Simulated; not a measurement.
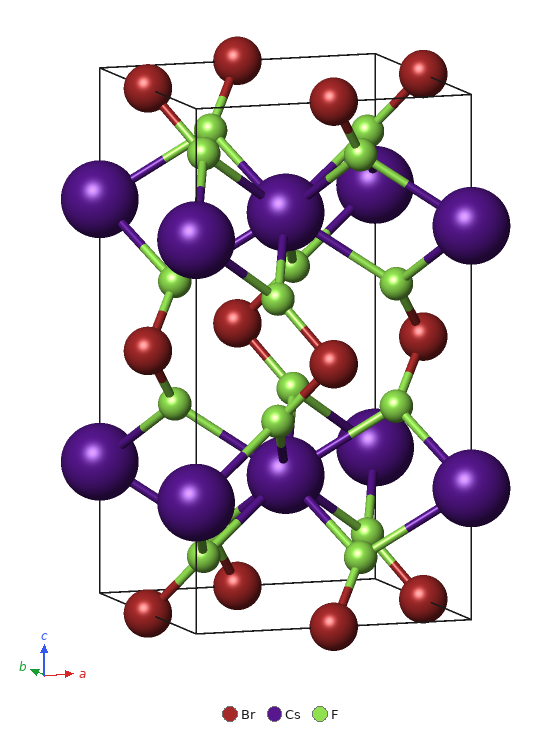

Crystal structure, ball-and-stick style, seen slightly off an axis. The conventional unit cell is drawn as a box. Cell: a = 6.41 Å, b = 6.41 Å, c = 11.67 Å, α = 90.00°, β = 90.00°, γ = 90.00°.

What is drawn is a generated cell, made by putting these elements into a known structure type (the compound may or may not exist in this form); it hasn't been relaxed. The program was used for an electronic-structure calculation on it.

### Notes on the structure:

Its composition is CsBrF4. The structure has I4/mcm (No. 140) symmetry and a body-centred tetragonal lattice. Cell content: 4 Cs, 4 Br, 16 F, that is 4 formula units. The coordination, counted out to bonding distance, is Cs 8, Br 4 and F 3.

The numbers come from DFT, PAW plane waves, r2SCAN, using 500 eV cutoff, k-points about 0.22 Å⁻¹ apart, Fermi-Dirac smearing of 0.1 eV, no spin polarisation.

### Is the electronic structure metallic or gapped?

An insulator at this level, with a gap of 3.78 eV on the k-mesh.

### How charged are the atoms, by the Bader scheme?

Cs +0.95 e; Br +1.51 e; F -0.61 e.

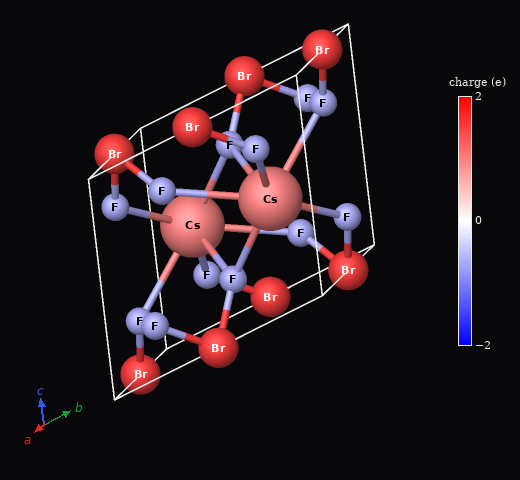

The atoms coloured by those charges. The run's cell of 12 atoms is drawn, so axes and origin can differ from the first picture.

### Is the structure in equilibrium?

No. The largest force is 0.41 eV/Å, on F. The pressure is 1.9 GPa, so the cell would expand.

The run behind this (12 atoms in its input) took 1.8 min of wall time on one thread (processor not recorded). The program was a development build.
